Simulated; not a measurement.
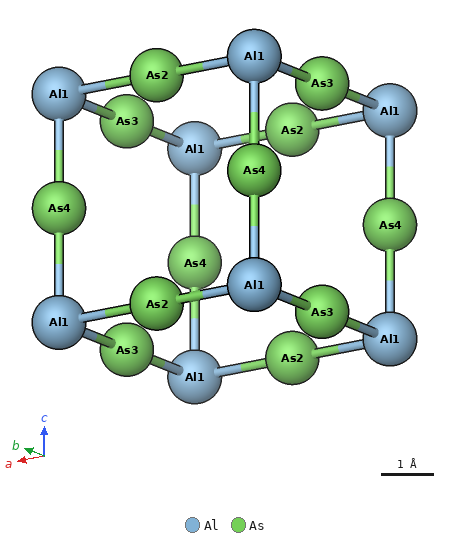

**Figure 1.** The structure as given in the input (ball-and-stick view of the cell of the calculation, seen at an oblique angle; atoms are numbered from 1 in the order of the input).

**Run report: AlAs₃, single-point calculation**

AlAs₃ (Pm-3m, 4 atoms in the cell), computed with DFT r2SCAN, scalar-relativistic, plane waves, PAW, no spin polarisation.

The structure was made by swapping elements on the sites of another compound; it need not be a known phase. It belongs to a series of runs on one base structure; here: ReO3 type (Pm-3m, No. 221). Figures and captions count atoms from 1; the log counts them from 0 in places.

**The program's output**
```
Engine: dft, x86_64-unknown-linux-gnu
Pseudopotentials: kind: paw
Pseudopotential: Al, paw, valence charge 3, recommended cutoff 500 eV (meta_gga), Al.paw
Pseudopotential: As, paw, valence charge 15, recommended cutoff 500 eV (meta_gga), As.paw
Functional definition: r2SCAN
  parameter k0 = 0.174
  parameter k1 = 0.065
  parameter a1 = 4.9479
  exchange = r2scan_x(k0 = k0, k1 = k1, a1 = a1)
  correlation = r2scan_c
Crystal: 4 atoms, lattice volume = 97.815 Å³
Basis set: ecut = 500 eV, 2517 PW (Γ), exchange–correlation on 144×144×144 points (64 copies of the dense FFT grid, shifted against one another)
Bands: 29, of which v1, the nominal top of the filled ones, is band 24 counted from 1 (23 counted from 0)
Symmetry: 48 space group operations
Space group: Pm-3m (ITA 221), of the structure as read, at distance tolerance 4.6e-5 Å
k-points: 10 of 64
Non-local potential: Al, projectors of the file, l = 0: 2, l = 1: 2, l = 2: 1
Non-local potential: As, projectors of the file, l = 0: 2, l = 1: 2, l = 2: 3, l = 3: 1
PAW form: soft (Blöchl's): semilocal exchange-correlation on the pseudo side does not see the compensation charge
PAW frozen core: Al, regenerated for the run's functional (the file was generated under x = pbe(κ = 0.804, μ = 0.2195149727645171), c = pbe(β = 0.06672455060314922))
PAW frozen core: As, regenerated for the run's functional (the file was generated under x = pbe(κ = 0.804, μ = 0.2195149727645171), c = pbe(β = 0.06672455060314922))
PAW one-centre angular grid: Al, 302 points (default); XC on 160 Gauss nodes
PAW one-centre angular grid: As, 590 points (default); XC on 160 Gauss nodes
Initial density: superposition of atomic densities (neutral atoms: chi_scale 0, normalization atom), corrected by the library's trained network
Initial wavefunctions: pseudopotential atomic-orbital guess
Functional: x = r2scan, c = r2scan; τ floored in thin density (d = 2e-4 eV/Å³)
SCF iter   1: F=-15130.486500 eV  HF=-15130.475999 eV  |F-HF|=1.05e-2  |Δ(HF+E_count)|=         —  Δρ=4.26e-3  dr2=2.91e-2  dr2_τ=1.91e-2  ethr=1.77e-3  ⟨swp⟩=6.2  Hψ=1256  notcnv=0
preconditioner: auto → LDOS  [metal: Δε(μ)=0.034 eV  Ē_g=8.694 eV  σ=0.100 eV  W_gap=0.19  n_scr=26 (ndim 8)  ℏωp=15.9 eV  f_vac=0.117  D(μ)=6.33/eV (n_scr^D=80)  β→1.0]
SCF iter   2: F=-15130.497041 eV  HF=-15130.508636 eV  |F-HF|=1.16e-2  |Δ(HF+E_count)|=   3.26e-2  Δρ=2.44e-3  dr2=5.10e-3  dr2_τ=8.97e-5  ethr=6.07e-5  ⟨swp⟩=2.0  Hψ=695  notcnv=0  defer=5
SCF iter   3: F=-15130.502031 eV  HF=-15130.504421 eV  |F-HF|=2.39e-3  |Δ(HF+E_count)|=   4.21e-3  Δρ=1.49e-3  dr2=3.56e-3  dr2_τ=1.55e-5  ethr=1.06e-5  ⟨swp⟩=2.0  Hψ=587  notcnv=0  defer=5
SCF iter   4: F=-15130.503306 eV  HF=-15130.503794 eV  |F-HF|=4.88e-4  |Δ(HF+E_count)|=   6.28e-4  Δρ=5.94e-4  dr2=6.07e-4  dr2_τ=2.26e-6  ethr=7.42e-6  ⟨swp⟩=2.7  Hψ=539  notcnv=0  defer=5
SCF iter   5: F=-15130.503569 eV  HF=-15130.503583 eV  |F-HF|=1.39e-5  |Δ(HF+E_count)|=   2.11e-4  Δρ=9.86e-5  dr2=1.50e-5  dr2_τ=1.12e-7  ethr=1.26e-6  ⟨swp⟩=3.0  Hψ=573  notcnv=0  defer=5
SCF iter   6: F=-15130.503579 eV  HF=-15130.503579 eV  |F-HF|=1.03e-8  |Δ(HF+E_count)|=   4.06e-6  Δρ=1.42e-5  dr2=2.35e-7  dr2_τ=1.15e-9  ethr=3.13e-8  ⟨swp⟩=2.0  Hψ=524  notcnv=0  defer=5
SCF iter   7: F=-15130.503579 eV  HF=-15130.503579 eV  |F-HF|=1.99e-9  |Δ(HF+E_count)|=   6.17e-8  Δρ=3.08e-6  dr2=1.27e-8  dr2_τ=1.05e-10  ethr=2.08e-10  ⟨swp⟩=7.9  Hψ=1181  notcnv=0
SCF 1 converged in 7 iterations: F = -15130.503579 eV  dr2 = 1.27e-8
  greatest PAW one-centre occupation: 0.999 electrons in one spin orbital (limit 2), on the As atom at site 3 (counted from 0), in its partial waves of l = 2
```

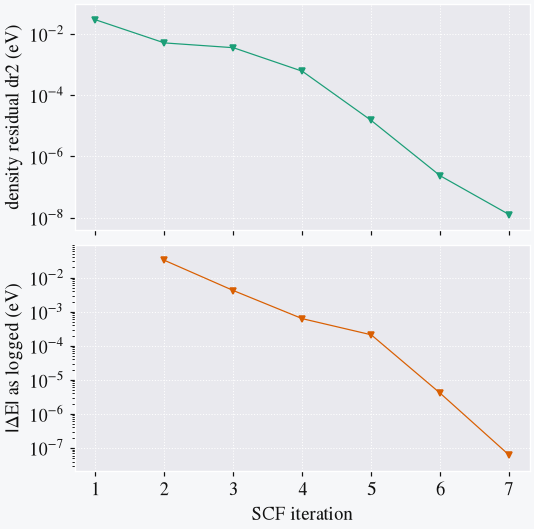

**Figure 2.** Convergence of the self-consistent field: density residual dr2 and size of the energy change against the SCF iteration. The residual falls at every step.

```
SCF converged after 7 iterations
Free energy (F): -15130.503579 eV
Harris-Foulkes:  -15130.503579 eV  (|F-HF|=1.99e-9)
Internal energy: -15130.471630 eV  (E = F + TS)
E sigma→0 (E₀):  -15130.487604 eV
Entropy (-TS):   -0.031949 eV (-7.987 meV/atom)
Fermi energy:    6.806830 eV
--- Per-component energies (eV) ---
  E_band       = -871.833535
  E_kinetic    = 337.099280
  E_local      = -6173.488989  (includes V_loc(G=0)·N_el)
  E_nonlocal   = -2001.965044
  E_hartree    = 3287.864788
  E_xc         = -260.265467
  E_vxc        = -286.683391  (∫ρ·V_xc dr)
  E_paw        = -6013.359519  (= ΣΔE_a)
  E_vpaw       = 662.085295  (= ΣTr[D̂ρ^β])
  E_aug_tail   = -0.000020  (compensation charges beyond the density's cutoff)
  E_vtau       = 15.389698  (kinetic-family band-sum trace: ∫τ·v_τ [+ j·A + Jᵃ·Aᵃ] dr)
  E_ewald      = -4301.924328
  E_core_change = -4.432331  (= ΣΔE_core)
  E_smearing   = -0.031949  (= −TS)
  E_closure    = 0.000000  (closes the sum)
  Σ components = -15130.503579   (vs F -15130.503579, Δ=0.00e0)
--- Forces (eV/Å), atoms counted from 1 ---
  atom   1  Al    -0.00000000     0.00000000     0.00000000
  atom   2  As    -0.00000000    -0.00000000     0.00000000
  atom   3  As     0.00000000     0.00000000     0.00000000
  atom   4  As     0.00000000     0.00000000     0.00000000
  max |Σ_I F_I| component: 9.86e-31 eV/Å
--- Stress (GPa, compression-positive) ---
        9.148892      -0.000000       0.000000
        0.000000       9.148892      -0.000000
        0.000000       0.000000       9.148892
  P = ⅓ Tr σ = 9.1489 GPa (91.489 kbar)
--- Band table (eV; the first three rows and the last of 10) ---
  k-point 0: bands = ["-29.6568", "-29.6535", "-29.6535", "-29.6500", "-29.6500", "-29.6500", "-29.6411", "-29.6387", "-29.6387", "-29.6310", "-29.6310", "-29.6310", "-29.6050", "-29.6050", "-29.6050", "-7.4096", "-2.9095", "-2.9095", "1.2890", "1.2890", "1.2890", "7.3667", "7.4303", "7.4303", "7.4303", "8.3015", "8.3015", "8.3015", "12.2036"]
  k-point 1: bands = ["-29.6543", "-29.6534", "-29.6519", "-29.6499", "-29.6499", "-29.6498", "-29.6426", "-29.6404", "-29.6387", "-29.6313", "-29.6274", "-29.6274", "-29.6089", "-29.6089", "-29.6050", "-7.0888", "-3.8790", "-2.8641", "1.5315", "1.5315", "2.2303", "6.4575", "6.4575", "6.8401", "6.8439", "8.0140", "8.0140", "8.7559", "12.3882"]
  k-point 2: bands = ["-29.6534", "-29.6507", "-29.6497", "-29.6497", "-29.6496", "-29.6493", "-29.6451", "-29.6431", "-29.6387", "-29.6315", "-29.6183", "-29.6183", "-29.6182", "-29.6182", "-29.6050", "-6.5686", "-4.8767", "-2.8174", "1.8418", "1.8418", "3.2527", "5.5161", "5.5161", "5.6114", "6.3690", "8.0285", "8.0285", "11.5714", "12.1447"]
  k-point 9: bands = ["-29.6541", "-29.6510", "-29.6510", "-29.6510", "-29.6474", "-29.6474", "-29.6451", "-29.6451", "-29.6451", "-29.6191", "-29.6191", "-29.6191", "-29.6135", "-29.6135", "-29.6135", "-4.5054", "-4.5054", "-4.5054", "-2.4041", "2.9245", "2.9245", "2.9245", "7.1976", "7.1976", "10.1447", "10.1447", "10.1447", "10.3899", "12.7371"]
```

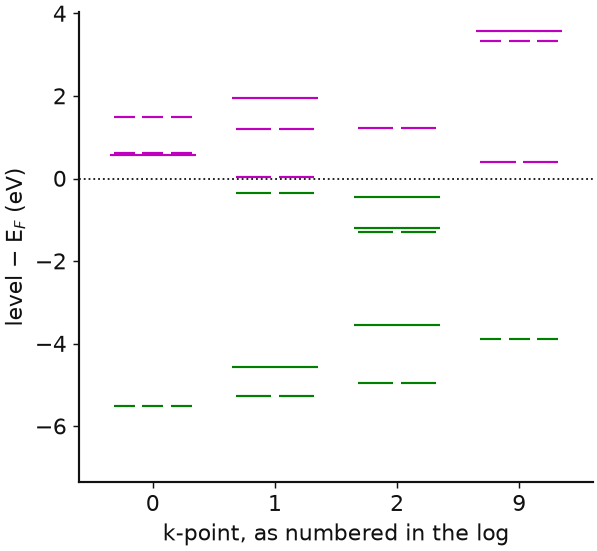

**Figure 3.** Kohn–Sham levels near the Fermi level (dotted) at the few k-points that the log prints; levels within 0.02 eV of each other stand side by side. The system is metallic on the full mesh.

This output came from the following input.

**Input**
```yaml
crystal:
  lattice:
    - [4.6075278882, 0.0, 0.0]
    - [0.0, 4.6075278882, 0.0]
    - [0.0, 0.0, 4.6075278882]
  atoms:
    - { symbol: Al, position: [0.0, 0.0, 0.0] }
    - { symbol: As, position: [0.5, 0.0, 0.0] }
    - { symbol: As, position: [0.0, 0.5, 0.0] }
    - { symbol: As, position: [0.0, 0.0, 0.5] }
basis:
  ecutwfc: 500
kpoints:
  mp_grid: { grid: [4, 4, 4] }
hamiltonian:
  xc: r2scan
scf:
  occupations: { method: gaussian, width: 0.1 }
  lower_state_search: "off"
output:
  forces: true
  stress: true
  eigenvalues: true
```

Launch command:
```bash
dft run input.yaml --threads 1 --pin off --max-ram 2560MiB --backend cpu --events-out ev --progress --plain --runs-dir out
```

**Results in brief**

```csv
quantity,value
outcome,converged
space group (tolerance 0.01 Å),Pm-3m (221)
electrons treated,48
free energy,−15130.5036 eV
Fermi energy,6.807 eV
gap on the k-point mesh,none (metallic)
pressure,9.15 GPa
largest force (length of the vector),under 0.001 eV/Å
hardware,"1 thread of Intel Xeon @ 2.50GHz (Skylake/Cascade Lake), 192 GiB of memory available, shared host"
wall time,7.8 s
peak memory,0.59 GiB
```

The cell is under a pressure of 9.1 GPa at this level, so it is not at its volume of zero pressure.
